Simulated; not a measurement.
# KTbTe2 (R-3m): single point with PBE

Aim: the single point of KTbTe2 with PBE.

Everything below comes from runs of the program. Logs are shortened: lines on timing, memory, paths and dates and some standing lists are left out, and cuts for length are marked.

### 1 Starting point

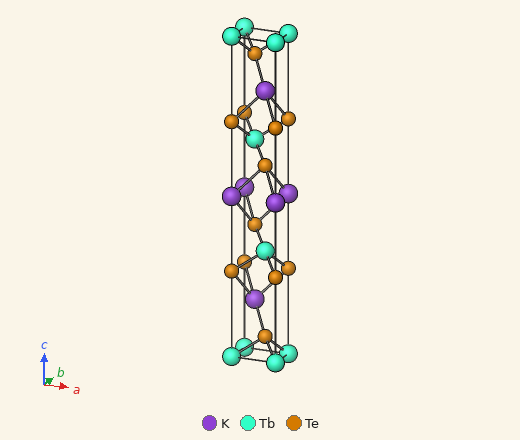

The structure, seen slightly off an axis (potassium purple, terbium teal, tellurium orange).

The cell comes from a database or a generator and needn't be the stable form of this composition.

### 2 Single point, PBE, collinear spin, ferromagnetic start

File input.yaml:

```yaml
crystal:
  lattice:
    - [2.27493325, 1.31343333, 8.25887582]
    - [-2.27493325, 1.31343333, 8.25887582]
    - [0.0, -2.62686665, 8.25887582]
  atoms:
    - { symbol: K, position: [0.5, 0.5, 0.5] }
    - { symbol: Tb, position: [0.0, 0.0, 0.0], spin: 7.5 }
    - { symbol: Te, position: [0.2667, 0.2667, 0.2667] }
    - { symbol: Te, position: [0.7333, 0.7333, 0.7333] }
hamiltonian:
  xc: pbe
  pseudopotentials: { kind: paw }
magnetization:
  spin_polarized: true
kpoints:
  mp_grid: { grid: [7, 7, 7] }
scf:
  occupations: { method: fermi_dirac, width: 0.05 }
output:
  forces: true
  stress: true
  eigenvalues: true
  write_density: true
  write_potential: true
  elf: true
  volumetric_format: npy
```

Potentials or basis: built-in PAW.

Run with:

```console
> dft run input.yaml --threads 2 --pin off --max-ram 5120MiB --backend cpu --events-out ev --progress --plain --runs-dir out
```

The log of the run:

```text
Warning: where an SCF of this run starts from atoms to list the orders of its open shells, Tb (site 1, from 0) starts with 5.55 μB on its 4f shell and 0.55 μB on its 5d shell, in the place of the 7.50 μB that the deck gives it: its open shells can hold no more by Hund's first rule. To start from spheres of the given moment, type scf.initial_density.shell_occupations: []
Warning: RAYON_NUM_THREADS=2 ignored (pool sized by the plan → 2); use --threads N
basis.fft_grid_basis auto: the FFT boxes are laid along the combinations [[1, -1, 0], [0, 1, 0], [0, -1, 1]] of the cell's own vectors, 4.550, 8.667 and 4.550 Å long. The dense box has 32×60×32 points. Along the cell's own vectors, as sized, it would have 60×60×60, 3.52 times as many. Of the 12 symmetry operations that the crystal satisfies within crystal.symmetry.tolerance (time reversal apart; of a slab, those that keep its plane) the dense box along the cell's own vectors carries 12, and the one as laid loses 8 of those. basis.fft_grid_basis: typed keeps the cell's own vectors: state it where this run's energies or levels are differenced outside the engine with another run's, or held beside a run that keeps those vectors. Those combinations have planes normal to reciprocal vector 3, as the cell's own vectors have. Each planar average written beside output.write_density, output.write_potential has a row for each plane of the box: 32. The volumetric files lie along those combinations, not along the cell's own vectors: a cube or XSF file states them, and fields.json those of NumPy files.
Engine: dft, x86_64-unknown-linux-gnu
Pseudopotentials: kind: paw
Pseudopotential: K, paw, valence charge 9, recommended cutoff 420 eV (normal), K.paw
Pseudopotential: Tb, paw, valence charge 19, recommended cutoff 420 eV (normal), Tb.paw
Pseudopotential: Te, paw, valence charge 16, recommended cutoff 420 eV (normal), Te.paw
Functional definition: PBE
  parameter kappa = 0.804
  parameter beta = 0.06672455060314922
  exchange = pbe_x(kappa = kappa, mu = beta*pi^2/3)
  correlation = pbe_c(beta = beta)
Crystal: 4 atoms, lattice volume = 148.064 Å³
Basis set: ecut = 420 eV, 2883 PW (Γ), FFT grids on a1−a2, a2, −a2+a3, exchange–correlation on 64×120×64 points (8 copies of the dense FFT grid, shifted against one another)
Bands: 41, of which v1, the nominal top of the filled ones, is band 30 counted from 1 (29 counted from 0)
Symmetry: 12 space group operations
Space group: R-3m (ITA 166), of the structure as read, at distance tolerance 5.3e-5 Å
Magnetic group: BNS 166.97 (UNI 1327), of the structure as read, at distance tolerance 5.3e-5 Å
k-points: 44 of 343
Non-local potential: K, projectors of the file, l = 0: 3, l = 1: 2, l = 2: 2
Non-local potential: Tb, projectors of the file, l = 0: 3, l = 1: 2, l = 2: 2, l = 3: 3
Non-local potential: Te, projectors of the file, l = 0: 2, l = 1: 2, l = 2: 2, l = 3: 2
PAW form: soft (Blöchl's): semilocal exchange-correlation on the pseudo side does not see the compensation charge
PAW one-centre angular grid: K, 110 points (default); XC on 64 Gauss nodes
PAW one-centre angular grid: Tb, 590 points (default); XC on 64 Gauss nodes
PAW one-centre angular grid: Te, 590 points (default); XC on 64 Gauss nodes
Initial density: superposition of atomic densities (chi_scale 0.1, normalization cell, long waves kept (reshape's long-wave potential 0.15 eV rms))
Starting moments: Σ|m| = 7.5 μB on 1 of 4 sites
Initial wavefunctions: pseudopotential atomic-orbital guess
Functional: x = pbe(κ = 0.804, μ = 0.2195149727645171), c = pbe(β = 0.06672455060314922)
SCF iter   1: F=—  HF=-25447.399325 eV  |F-HF|=—  |Δ(HF+E_count)|=         —  Δρ=1.62e-2 (↑1.62e-2 ↓1.54e-2)  dr2=1.93e0  dr2_m=1.25e-1  M=5.920 μB ∫|m|=5.921 μB  β_m=0.30  ethr=3.10e-3  ⟨swp⟩=9.4  Hψ=18049  notcnv=0
Mixer restart at iter 1: flushing history
preconditioner: auto → Resta (q_TF=auto, 2.347 Å⁻¹)  ε∞=4.3  [insulator: Δε(μ)=0.828 eV  Ē_g=9.167 eV  σ=0.050 eV  W_gap=0.69  n_scr=30 (ndim 8)  ℏωp=16.7 eV  f_vac=0.034  D(μ)=16.17/eV (n_scr^D=226)  ε∞_Penn≈4.3]
spin=Collinear: Resta preconditioning applied to the charge; magnetization (m = ρ↑ − ρ↓) channel mixes plain (no charge-response kernel on spin).
SCF iter   2: F=—  HF=-25447.130905 eV  |F-HF|=—  |Δ(HF+E_count)|=   2.68e-1  Δρ=1.25e-2 (↑1.10e-2 ↓1.25e-2)  dr2=8.78e-1  dr2_m=8.41e-2  M=5.947 μB ∫|m|=5.948 μB  β_m=0.65  ethr=3.10e-3  ⟨swp⟩=2.6  Hψ=4858  notcnv=0  defer=184
SCF iter   3: F=—  HF=-25446.843279 eV  |F-HF|=—  |Δ(HF+E_count)|=   2.88e-1  Δρ=4.12e-3 (↑4.12e-3 ↓3.20e-3)  dr2=3.15e-2  dr2_m=1.21e-2  M=5.993 μB ∫|m|=5.994 μB  β_m=0.73  ethr=1.46e-3  ⟨swp⟩=4.4  Hψ=6945  notcnv=0  defer=182
SCF iter   4: F=—  HF=-25446.915703 eV  |F-HF|=—  |Δ(HF+E_count)|=   7.24e-2  Δρ=4.76e-3 (↑1.63e-3 ↓4.76e-3)  dr2=6.05e-2  dr2_m=3.69e-3  M=6.000 μB ∫|m|=6.001 μB  β_m=0.67  ethr=5.24e-5  ⟨swp⟩=2.9  Hψ=7722  notcnv=1  defer=196
SCF iter   5: F=—  HF=-25446.834742 eV  |F-HF|=—  |Δ(HF+E_count)|=   8.10e-2  Δρ=7.56e-4 (↑4.78e-4 ↓7.56e-4)  dr2=1.51e-3  dr2_m=2.66e-4  M=6.000 μB ∫|m|=6.001 μB  β_m=0.83  ethr=5.24e-5  ⟨swp⟩=3.4  Hψ=7622  notcnv=0  defer=197
SCF iter   6: F=—  HF=-25446.833305 eV  |F-HF|=—  |Δ(HF+E_count)|=         —  Δρ=9.82e-3 (↑1.98e-4 ↓9.82e-3)  dr2=2.26e-2  dr2_m=3.27e-2  M=5.997 μB ∫|m|=5.998 μB  β_m=0.83  ethr=2.51e-6  ⟨swp⟩=2.1  Hψ=6880  notcnv=0  defer=190
Mixer restart at iter 6: flushing history
iteration 6: the lowest order of the open f orbitals that was found in this iteration's bands is taken; the next order that was found lies 81 meV over it there
SCF iter   7: F=—  HF=-25447.008986 eV  |F-HF|=—  |Δ(HF+E_count)|=         —  Δρ=2.03e-3 (↑2.25e-4 ↓2.03e-3)  dr2=1.17e-3  dr2_m=1.42e-3  M=5.999 μB ∫|m|=6.000 μB  β_m=0.83  ethr=2.51e-6  ⟨swp⟩=3.8  Hψ=8427  notcnv=0  defer=200
Mixer restart at iter 7: flushing history
SCF iter   8: F=—  HF=-25447.017910 eV  |F-HF|=—  |Δ(HF+E_count)|=         —  Δρ=6.99e-4 (↑1.76e-4 ↓6.99e-4)  dr2=4.37e-4  dr2_m=1.51e-4  M=5.997 μB ∫|m|=5.998 μB  β_m=0.83  ethr=1.94e-6  ⟨swp⟩=2.0  Hψ=6680  notcnv=0  defer=199
Mixer restart at iter 8: flushing history
SCF iter   9: F=—  HF=-25447.018783 eV  |F-HF|=—  |Δ(HF+E_count)|=   8.73e-4  Δρ=3.41e-4 (↑2.99e-4 ↓3.41e-4)  dr2=4.24e-4  dr2_m=2.05e-5  M=5.997 μB ∫|m|=5.999 μB  β_m=0.81  ethr=7.29e-7  ⟨swp⟩=2.3  Hψ=6832  notcnv=0  defer=189
SCF iter  10: F=—  HF=-25447.018751 eV  |F-HF|=—  |Δ(HF+E_count)|=   3.19e-5  Δρ=2.89e-4 (↑2.17e-4 ↓2.89e-4)  dr2=3.57e-4  dr2_m=4.57e-6  M=5.996 μB ∫|m|=5.998 μB  β_m=0.67  ethr=7.07e-7  ⟨swp⟩=2.0  Hψ=6723  notcnv=0  defer=191
SCF iter  11: F=—  HF=-25447.018620 eV  |F-HF|=—  |Δ(HF+E_count)|=   1.32e-4  Δρ=2.09e-5 (↑1.00e-5 ↓2.09e-5)  dr2=8.62e-7  dr2_m=2.24e-7  M=5.996 μB ∫|m|=5.998 μB  β_m=0.83  ethr=5.95e-7  ⟨swp⟩=2.0  Hψ=6395  notcnv=0  defer=189
SCF iter  12: F=—  HF=-25447.018621 eV  |F-HF|=—  |Δ(HF+E_count)|=   1.27e-6  Δρ=3.56e-6 (↑3.48e-6 ↓3.56e-6)  dr2=6.90e-8  dr2_m=1.46e-9  M=5.996 μB ∫|m|=5.998 μB  β_m=0.83  ethr=1.44e-9  ⟨swp⟩=2.6  Hψ=6835  notcnv=0  defer=189
SCF iter  13: F=—  HF=-25447.018621 eV  |F-HF|=—  |Δ(HF+E_count)|=   6.34e-8  Δρ=1.95e-6 (↑1.12e-6 ↓1.95e-6)  dr2=1.84e-8  dr2_m=1.12e-9  M=5.996 μB ∫|m|=5.998 μB  β_m=0.91  ethr=1.15e-10  ⟨swp⟩=2.0  Hψ=6272  notcnv=0  defer=189
SCF iter  14: F=-25447.018621 eV  HF=-25447.018621 eV  |F-HF|=2.88e-8  |Δ(HF+E_count)|=   3.13e-8  Δρ=4.70e-6 (↑6.19e-7 ↓4.70e-6)  dr2=3.81e-8  dr2_m=6.96e-9  M=5.996 μB ∫|m|=5.998 μB  ethr=3.07e-11  ⟨swp⟩=15.8  Hψ=27814  notcnv=0
SCF 1 converged in 14 iterations: F = -25447.018621 eV  dr2 = 3.81e-8
SCF converged after 14 iterations
Magnetization: 5.9964 μB (32.9982 up, 27.0018 down)
Absolute magnetization: 5.9979 μB (∫|ρ↑−ρ↓|, with the PAW one-centre terms)
Spin contamination: 0.0124 ħ² per cell (⟨S²⟩ above its minimum at these occupations)
Per-site moments (μB) at R_I (Å): [(0.0022894696786220055, 1.4897667110835662), (5.843954064394318, 1.2798181893331384), (0.02433825847818831, 1.2798181893331388), (0.02433825847818783, 1.2798181893331384)]
Free energy (F): -25447.018621 eV
Harris-Foulkes:  -25447.018621 eV  (|F-HF|=2.88e-8)
Internal energy: -25447.010054 eV  (E = F + TS)
E sigma→0 (E₀):  -25447.014337 eV
Entropy (-TS):   -0.008567 eV (-2.142 meV/atom)
Fermi energy:    6.928270 eV
--- Per-component energies (eV) ---
  E_band       = -751.336885
  E_kinetic    = 966.510166
  E_local      = -7620.887240  (includes V_loc(G=0)·N_el)
  E_nonlocal   = 59.249468
  E_hartree    = 3748.598250
  E_xc         = -573.432046
  E_vxc        = -578.779514  (∫ρ·V_xc dr)
  E_paw        = -16824.402474  (= ΣΔE_a)
  E_vpaw       = -1074.637646  (= ΣTr[D̂ρ^β])
  E_aug_tail   = -0.000385  (compensation charges beyond the density's cutoff)
  E_ewald      = -5202.645793
  E_smearing   = -0.008567  (= −TS)
  E_closure    = 0.000000  (closes the sum)
  Σ components = -25447.018621   (vs F -25447.018621, Δ=0.00e0)
--- Forces (eV/Å), atoms counted from 1 ---
  atom   1  K      0.00000000     0.00000000     0.00000000
  atom   2  Tb     0.00000000     0.00000000     0.00000000
  atom   3  Te     0.00000000    -0.00000000    -0.34999482
  atom   4  Te     0.00000000     0.00000000     0.34999482
  max |Σ_I F_I| component: 5.55e-17 eV/Å
--- Stress (GPa, compression-positive) ---
        0.375734       0.000000       0.000000
        0.000000       0.375734       0.000000
        0.000000       0.000000       0.384094
  P = ⅓ Tr σ = 0.3785 GPa (3.785 kbar)
--- Band table (eV; the first three rows and the last of 88) ---
  k-point 0 ↑: bands = ["-39.1842", "-28.7046", "-28.7046", "-28.7042", "-28.7042", "-28.6940", "-28.6940", "-28.6930", "-28.6930", "-28.6921", "-28.6921", "-23.3839", "-15.8096", "-15.7675", "-15.7675", "-6.8848", "-6.8681", "-6.8681", "-3.7097", "-2.9155", "2.6226", "2.6226", "2.6572", "2.7300", "2.7315", "2.7315", "3.6484", "3.7309", "5.1016", "5.1016", "6.4541", "6.8135", "6.8135", "9.1008", "9.1008", "9.2222", "9.4615", "10.9311", "11.0400", "11.0400", "12.3858"]
  k-point 1 ↑: bands = ["-39.1840", "-28.7047", "-28.7045", "-28.7041", "-28.7041", "-28.6940", "-28.6940", "-28.6929", "-28.6929", "-28.6921", "-28.6920", "-23.3831", "-15.8064", "-15.7803", "-15.7701", "-6.8858", "-6.8784", "-6.8716", "-3.5926", "-2.9311", "2.6231", "2.6264", "2.6608", "2.7242", "2.7256", "2.7311", "3.7326", "3.8315", "4.8386", "5.1561", "5.9141", "6.5200", "6.5235", "8.9980", "9.4347", "9.4837", "10.1932", "10.5671", "11.0257", "11.8105", "12.4727"]
  k-point 2 ↑: bands = ["-39.1835", "-28.7047", "-28.7044", "-28.7039", "-28.7038", "-28.6940", "-28.6938", "-28.6927", "-28.6926", "-28.6922", "-28.6918", "-23.3813", "-15.8096", "-15.7983", "-15.7759", "-6.9244", "-6.8796", "-6.8640", "-3.3182", "-2.9575", "2.6309", "2.6352", "2.6666", "2.7125", "2.7172", "2.7303", "3.7371", "4.0966", "4.5249", "4.8833", "5.2588", "6.0770", "6.2329", "8.7260", "9.9781", "10.0141", "10.4831", "11.1660", "11.2418", "11.5134", "12.3536"]
  k-point 43 ↓: bands = ["-36.6022", "-28.7011", "-28.7009", "-28.7006", "-28.7005", "-28.6900", "-28.6899", "-28.6897", "-28.6896", "-28.6889", "-28.6888", "-23.3823", "-13.9707", "-13.9280", "-13.9135", "-6.8845", "-6.8803", "-6.8705", "-3.4726", "-2.9520", "4.2569", "4.7395", "5.3365", "5.8499", "5.8981", "6.2147", "6.6943", "7.3216", "7.3495", "7.4528", "7.6330", "7.6379", "7.6632", "9.3078", "9.9651", "10.2375", "10.5517", "11.2983", "11.7105", "12.0125", "12.3149"]
```

Run time: 45 s. Hardware: 2 threads of Intel Xeon at 2.70GHz, shared host; peak memory 0.67 GiB.

Results:

```
Free energy     : -25447.0186 eV
Pressure        : 0.4 GPa
Net moment      : 6.00 μB per cell
Absolute moment : 6.00 μB per cell
Site moments    : K +0.00; Tb +5.84; Te +0.02 μB
```

Axes a, b and c in the maps are those of the conventional cell.

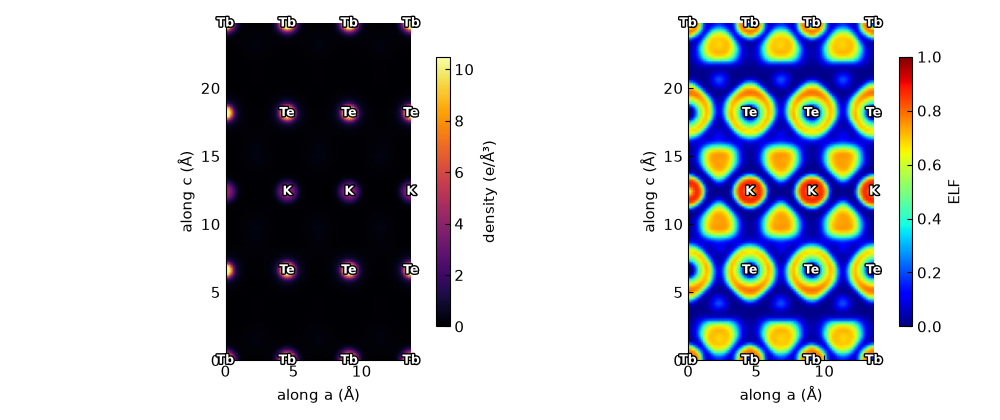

Density (left) and ELF (right) in the ac plane at y = 0.000 (fractional), which holds K and Tb and Te. Only atoms in the plane are labelled; the density scale stops at 10.49 e/Å³. Both are smooth PAW fields of the valence electrons: close to the nuclei they are not physical.

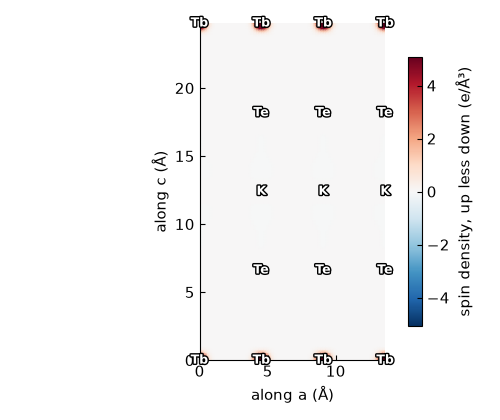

Spin density in the ac plane at y = 0.000 (fractional), which holds K and Tb and Te.

ELF peaks at 0.79 beside Te, off the lines to its neighbours, 1.5 Å from Te; 0.70 on the Te–Tb line, 1.3 Å from Te.

Caveat: the magnetic or orbital state may not be the lowest; spin-orbit coupling is left out, which moves the levels of the heavy elements; without U or exact exchange the open f shell lies at the Fermi level, which spoils levels, moments and volumes.
